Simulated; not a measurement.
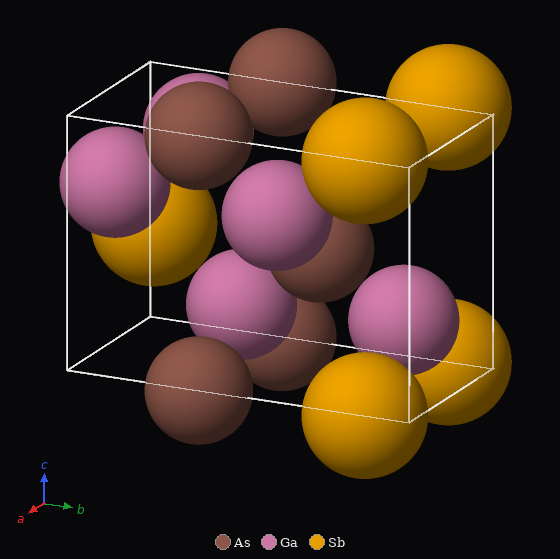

Drawn in the space-filling manner and seen from a general direction. Thin lines show the conventional unit cell, with boundary atoms drawn in all their periodic places.

Ga2SbAs, space group Pmn2_1 (No. 31), a = 4.18 Å, b = 8.36 Å, c = 5.88 Å, α = 90.00°, β = 90.00°, γ = 90.00°.

Results below were computed with an electronic-structure code, difference of finished runs, DFT, HSE06, plane waves, PAW; the settings were a cutoff energy of 420 eV.

### Classify it as metallic or gapped, with the value.

A semiconductor at this level, with a gap of 0.73 eV.

Provenance: a structure type filled with these elements by a generator (whether the compound takes this form wasn't checked). Earlier steps of the study, as a rule a relaxation of our own, may have changed the cell and positions, so they can lie some per cent off the listed ones. An electronic-structure calculation with the program was run on it.
